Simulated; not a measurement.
# Band-structure calculation, with input and output: MgS

- system: MgS (4 atoms in the cell)
- method: DFT, LDA, plane waves, PAW, no spin polarisation

The structure was built on a prototype by a generator. The geometry comes from this level: r2SCAN.

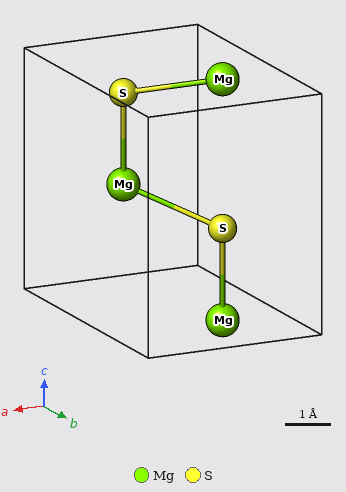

Figure 1. The structure (ball-and-stick view of the cell of the calculation, seen at an oblique angle). An atom can appear more than once, as a periodic image. Near neighbours in the periodic cell (some may lie outside the picture): Mg has 4 S at 2.45 to 2.46 Å; S has 4 Mg at 2.45 to 2.46 Å.

### Key numbers

| quantity | value |
| --- | --- |
| outcome | converged |
| space group (tolerance 0.01 Å) | P6₃mc (186) |
| electrons treated | 32 |
| free energy | −5548.0231 eV |
| Fermi energy | 3.016 eV |
| gap on the k-point mesh | 3.18 eV |
| pressure | −2.08 GPa |
| largest force (length of the vector) | 0.001 eV/Å |
| hardware | 2 threads of Arm Neoverse V1, 24 GiB of memory available, shared host |
| wall time | 6.5 s (CPU time 13 s) |
| peak memory | 0.34 GiB |

### Input
```yaml
crystal:
  lattice:
    - [4.0286257648, 0.0, 0.0]
    - [-2.0143128824, 3.4888922546, 0.0]
    - [0.0, 0.0, 6.4543936715]
  atoms:
    - { symbol: Mg, position: [0.3333333333, 0.6666666667, -0.0028727027] }
    - { symbol: Mg, position: [0.6666666667, 0.3333333333, 0.4971272973] }
    - { symbol: S, position: [0.3333333333, 0.6666666667, 0.3778727027] }
    - { symbol: S, position: [0.6666666667, 0.3333333333, 0.8778727027] }
kpoints:
  mp_grid: { grid: [12, 12, 4] }
  band_path:
    path:
      - [0.0, 0.0, 0.0]
      - [0.5, 0.0, 0.0]
      - [0.3333333333, 0.3333333333, 0.0]
      - [0.0, 0.0, 0.5]
      - [0.5, 0.0, 0.5]
      - [0.3333333333, 0.3333333333, 0.5]
    npoints: 1
hamiltonian:
  xc: lda
scf:
  occupations: { method: fixed }
  n_extra_bands: 5
output:
  forces: true
  stress: true
  eigenvalues: true
```

Command:
```bash
dft run input.yaml --threads 2 --pin off --max-ram 2211MiB --backend cpu --events-out ev --progress --plain --runs-dir out
```

### What the program printed
```
scf.n_extra_bands = 5 over 16 filled bands (N_el = 32.0): the run solves 21 bands
Engine: dft, aarch64-unknown-linux-gnu
Pseudopotentials: kind: paw
Pseudopotential: Mg, paw, valence charge 10, recommended cutoff 420 eV (normal), Mg.paw
Pseudopotential: S, paw, valence charge 6, recommended cutoff 420 eV (normal), S.paw
Functional definition: SPW92
  exchange = slater_x
  correlation = pw_c
Crystal: 4 atoms, lattice volume = 90.719 Å³
Basis set: ecut = 420 eV, 1785 PW (Γ)
Bands: 21, of which v1, the nominal top of the filled ones, is band 16 counted from 1 (15 counted from 0)
Symmetry: 12 space group operations
Space group: P63mc (ITA 186), of the structure as read, at distance tolerance 4.5e-5 Å
k-points: 57 of 576 (time reversal used)
Non-local potential: Mg, projectors of the file, l = 0: 3, l = 1: 2, l = 2: 1
Non-local potential: S, projectors of the file, l = 0: 2, l = 1: 2, l = 2: 2
PAW form: soft (Blöchl's): semilocal exchange-correlation on the pseudo side does not see the compensation charge
PAW frozen core: Mg, regenerated for the run's functional, and the local potential with it (the file was generated under x = pbe(κ = 0.804, μ = 0.2195149727645171), c = pbe(β = 0.06672455060314922))
PAW frozen core: S, regenerated for the run's functional, and the local potential with it (the file was generated under x = pbe(κ = 0.804, μ = 0.2195149727645171), c = pbe(β = 0.06672455060314922))
PAW one-centre angular grid: Mg, 110 points (default); XC on 64 Gauss nodes
PAW one-centre angular grid: S, 110 points (default); XC on 64 Gauss nodes
Initial density: superposition of atomic densities (neutral atoms: chi_scale 0, normalization atom), corrected by the library's trained network
Initial wavefunctions: pseudopotential atomic-orbital guess
Functional: x = slater, c = lda
SCF iter   1: F=—  HF=-5548.040103 eV  |F-HF|=—  |Δ(HF+E_count)|=         —  Δρ=5.90e-3  dr2=2.41e-2  ethr=1.77e-3  ⟨swp⟩=5.0  Hψ=5096  notcnv=0  defer=165
preconditioner: auto → Resta (q_TF=auto, 2.293 Å⁻¹)  ε∞=3.5  [insulator: Δε(μ)=3.126 eV  Ē_g=9.957 eV  n_scr=22 (ndim 8)  ℏωp=15.6 eV  f_vac=0.036  ε∞_Penn≈3.5]
SCF iter   2: F=—  HF=-5548.025652 eV  |F-HF|=—  |Δ(HF+E_count)|=   1.45e-2  Δρ=2.91e-3  dr2=6.88e-3  ethr=7.54e-5  ⟨swp⟩=2.8  Hψ=2575  notcnv=0  defer=170
SCF iter   3: F=—  HF=-5548.023107 eV  |F-HF|=—  |Δ(HF+E_count)|=   2.55e-3  Δρ=5.58e-4  dr2=1.99e-4  ethr=2.15e-5  ⟨swp⟩=3.0  Hψ=2159  notcnv=0  defer=170
SCF iter   4: F=—  HF=-5548.023084 eV  |F-HF|=—  |Δ(HF+E_count)|=   2.32e-5  Δρ=1.43e-4  dr2=3.64e-5  ethr=6.22e-7  ⟨swp⟩=2.0  Hψ=1602  notcnv=0  defer=170
SCF iter   5: F=—  HF=-5548.023074 eV  |F-HF|=—  |Δ(HF+E_count)|=   9.13e-6  Δρ=3.20e-5  dr2=8.92e-7  ethr=1.14e-7  ⟨swp⟩=2.0  Hψ=1522  notcnv=0  defer=58
SCF iter   6: F=—  HF=-5548.023075 eV  |F-HF|=—  |Δ(HF+E_count)|=   5.80e-7  Δρ=1.35e-5  dr2=1.55e-7  ethr=3.13e-10  ⟨swp⟩=10.1  Hψ=6930  notcnv=0
SCF iter   7: F=-5548.023075 eV  HF=-5548.023075 eV  |F-HF|=7.59e-10  |Δ(HF+E_count)|=   4.87e-8  Δρ=1.24e-6  dr2=2.58e-9  ethr=3.13e-10  ⟨swp⟩=4.0  Hψ=3705  notcnv=0
SCF 1 converged in 7 iterations: F = -5548.023075 eV  dr2 = 2.58e-9
  greatest PAW one-centre occupation: 1.000 electrons in one spin orbital (limit 2), on the Mg atom at site 1 (counted from 0), in its partial waves of l = 1
NSCF: frozen V_eff on 6 k-points
SCF converged after 7 iterations
Free energy (F): -5548.023075 eV
Harris-Foulkes:  -5548.023075 eV  (|F-HF|=7.59e-10)
Internal energy: -5548.023075 eV  (E = F + TS)
E sigma→0 (E₀):  -5548.023075 eV
Fermi energy:    3.015973 eV
--- Per-component energies (eV) ---
  E_band       = -744.097136
  E_kinetic    = 368.755164
  E_local      = -3773.804945  (includes V_loc(G=0)·N_el)
  E_nonlocal   = 250.885505
  E_hartree    = 1365.232965
  E_xc         = -251.476729
  E_vxc        = -252.136009  (∫ρ·V_xc dr)
  E_paw        = -1680.220264  (= ΣΔE_a)
  E_vpaw       = -68.264541  (= ΣTr[D̂ρ^β])
  E_aug_tail   = 0.000003  (compensation charges beyond the density's cutoff)
  E_ewald      = -1828.002129
  E_core_change = 0.607354  (= ΣΔE_core)
  E_smearing   = -0.000000  (= −TS)
  E_closure    = 0.000000  (closes the sum)
  Σ components = -5548.023075   (vs F -5548.023075, Δ=0.00e0)
--- Forces (eV/Å), atoms counted from 1 ---
  atom   1  Mg    -0.00000000    -0.00000000     0.00071070
  atom   2  Mg     0.00000000     0.00000000     0.00071070
  atom   3  S     -0.00000000    -0.00000000    -0.00070576
  atom   4  S      0.00000000     0.00000000    -0.00070576
  max |Σ_I F_I| component: 9.88e-6 eV/Å
--- Stress (GPa, compression-positive) ---
       -2.076869       0.000000       0.000000
        0.000000      -2.076869       0.000000
        0.000000       0.000000      -2.097262
  P = ⅓ Tr σ = -2.0837 GPa (-20.837 kbar)
--- Band table (eV; the first three rows and the last of 57) ---
  k-point 0: bands = ["-70.1662", "-70.1661", "-37.5980", "-37.5953", "-37.5934", "-37.5934", "-37.5929", "-37.5929", "-8.3444", "-7.6006", "-0.2630", "2.4865", "2.4865", "2.9040", "2.9040", "3.0160", "6.1971", "7.4995", "10.3402", "10.3402", "11.0139"]
  k-point 1: bands = ["-70.1662", "-70.1661", "-37.5976", "-37.5957", "-37.5933", "-37.5933", "-37.5930", "-37.5930", "-8.2495", "-7.7266", "0.0996", "2.2795", "2.5441", "2.5441", "2.8392", "2.8392", "6.9048", "7.6390", "10.3058", "10.3058", "10.6102"]
  k-point 2: bands = ["-70.1661", "-70.1661", "-37.5966", "-37.5966", "-37.5931", "-37.5931", "-37.5931", "-37.5931", "-8.0032", "-8.0032", "1.0556", "1.0556", "2.6881", "2.6881", "2.6881", "2.6881", "7.7064", "7.7064", "10.4084", "10.4084", "10.4918"]
  k-point 56: bands = ["-70.1661", "-70.1661", "-37.5968", "-37.5968", "-37.5943", "-37.5943", "-37.5943", "-37.5943", "-7.4661", "-7.4661", "0.1872", "0.1872", "1.0062", "1.0062", "2.4943", "2.4943", "8.5997", "8.5997", "9.1931", "9.1931", "11.2155"]
```

### File bands.tsv
```
# k_distance	band_0	band_1	band_2	band_3	band_4	band_5	band_6	band_7	band_8	band_9	band_10	band_11	band_12	band_13	band_14	band_15	band_16	band_17	band_18	band_19	band_20
# fermi_ev = 3.015973
# lock_threshold_ev = 1e-6
# [0, 0, 0] at k_distance = 0.000000
# [0.5, 0, 0] at k_distance = 0.900456
# [0.3333333333, 0.3333333333, 0] at k_distance = 1.420334
# [0, 0, 0.5] at k_distance = 2.568379
# [0.5, 0, 0.5] at k_distance = 3.468834
# [0.3333333333, 0.3333333333, 0.5] at k_distance = 3.988713
# levels_relative_to = fermi_ev
# free_energy_ev = -5548.023075
# largest_residual_norms_ev = 3.626e-4 4.341e-4 5.015e-4 5.932e-4 5.039e-4 5.664e-4 6.162e-4 6.581e-4 2.336e-3 2.632e-3 1.168e-3 1.768e-3 1.146e-3 7.751e-4 7.600e-4 8.019e-4 1.076e-3 5.714e-4 3.608e-4 9.187e-4 8.376e-4
0.000000	-73.182168	-73.182069	-40.613986	-40.611234	-40.609348	-40.609348	-40.608876	-40.608876	-11.360349	-10.616621	-3.278997	-0.529506	-0.529506	-0.111999	-0.111999	0.000000	3.181134	4.483550	7.324270	7.324270	7.997881
0.900456	-73.182081	-73.182048	-40.612907	-40.611987	-40.611134	-40.610810	-40.609896	-40.609257	-10.671574	-10.424881	-3.052579	-2.475037	-1.903312	-1.215669	-0.944421	-0.438225	4.533529	4.999752	5.585061	7.324799	8.091585
1.420334	-73.182058	-73.182058	-40.612420	-40.612420	-40.610619	-40.610619	-40.610590	-40.609860	-10.489127	-10.489127	-2.495974	-2.317581	-2.317581	-1.358678	-1.356718	-1.356718	4.623540	6.842882	7.175764	7.175764	7.743840
2.568379	-73.182118	-73.182118	-40.612612	-40.612612	-40.609112	-40.609112	-40.609112	-40.609112	-11.019193	-11.019193	-1.960378	-1.960378	-0.327869	-0.327869	-0.327869	-0.327869	4.690476	4.690476	7.392421	7.392421	7.475867
3.468834	-73.182065	-73.182065	-40.612771	-40.612771	-40.610648	-40.610648	-40.609576	-40.609576	-10.545086	-10.545086	-3.150984	-3.150984	-0.864212	-0.864212	-0.810016	-0.810016	4.425530	4.425530	6.104724	6.104724	9.037966
3.988713	-73.182058	-73.182058	-40.612730	-40.612730	-40.610311	-40.610311	-40.610225	-40.610225	-10.482098	-10.482098	-2.828740	-2.828740	-2.009784	-2.009784	-0.521662	-0.521662	5.583696	5.583696	6.177119	6.177119	8.199481
```

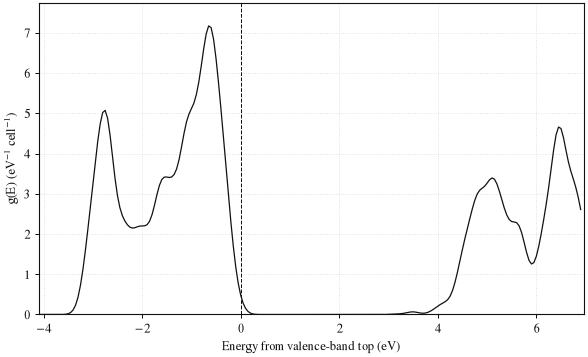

Figure 2. Density of states (the curve is built from the levels of the k mesh with Gaussians 0.3 eV wide, which also blur the band edges), with energies from the valence-band top. There is a gap of 3.18 eV on the k-point mesh. Small ripples come from the finite k-point mesh.
